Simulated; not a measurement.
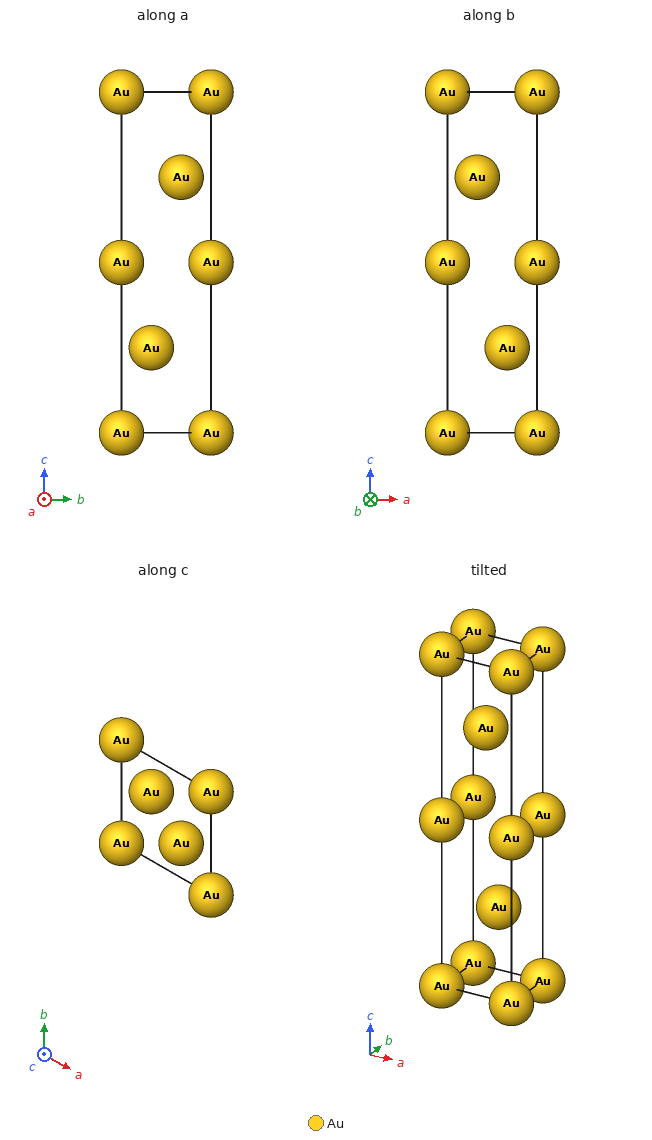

An orthographic spheres-only view of the structure, along the a axis, along the b axis, along the c axis and slightly off an axis. The lines enclose the conventional unit cell; boundary atoms appear with their images.

Lattice parameters: a = 2.9315 Å, b = 2.9315 Å, c = 9.6634 Å, α = 90.000°, β = 90.000°, γ = 120.000°.

Question: Record the structure as a CIF in P1 with every atom of the cell.

Answer:
```cif
data_structure
_symmetry_space_group_name_H-M 'P 1'
_symmetry_Int_Tables_number 1
_cell_length_a 2.9315
_cell_length_b 2.9315
_cell_length_c 9.6634
_cell_angle_alpha 90.000
_cell_angle_beta 90.000
_cell_angle_gamma 120.000
_cell_volume 71.92
loop_
_atom_site_label
_atom_site_type_symbol
_atom_site_fract_x
_atom_site_fract_y
_atom_site_fract_z
_atom_site_occupancy
Au1 Au 0.0000 0.0000 0.5000 1
Au2 Au 0.0000 0.0000 0.0000 1
Au3 Au 0.3333 0.6667 0.7500 1
Au4 Au 0.6667 0.3333 0.2500 1
```

The structure comes from a structure type filled with this element by a generator (whether the element takes this form wasn't checked). The geometry is the end of a relaxation with DFT PBE, scalar-relativistic, plane waves, PAW.

The PBE cell relaxation behind this (4 atoms in its input) took 85 s on one thread (processor not recorded). The program was a development build.
